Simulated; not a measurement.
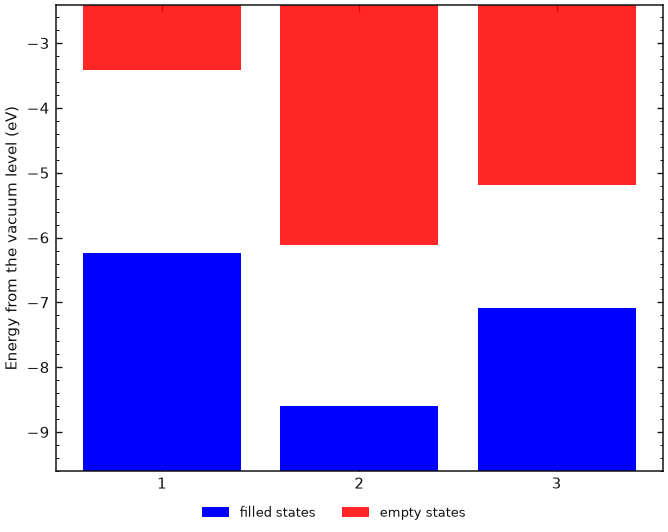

Band edges of slabs and sheets against the vacuum level (both faces alike; geometries relaxed at another semilocal level, then single points at the level named; no spin-orbit coupling; edges read on the k mesh, good to about 0.1 eV). Computed with an electronic-structure code: DFT r2SCAN, scalar-relativistic, plane waves, PAW, no spin polarisation.

Which column is which? The systems: SnS₂ (slab), 3 atoms in the cell, 1T type; HfO₂ (slab), 3 atoms in the cell, 1H type; ZnSe (slab), 4 atoms in the cell, antiPbO type.

1 is ZnSe sheet (ionisation potential 6.23 eV, electron affinity 3.41 eV); 2 is HfO₂ sheet (ionisation potential 8.61 eV, electron affinity 6.11 eV); 3 is SnS₂ sheet (ionisation potential 7.09 eV, electron affinity 5.19 eV).

Semilocal functionals usually give gaps that are too small.

Cost: 3 timed runs behind this (r2SCAN single point; inputs of 3 to 4 atoms) took 29 to 37 s of wall time each, on 1 to 2 threads of Arm Neoverse V2. The hosts were shared, so the times are rough. The program was a development build.
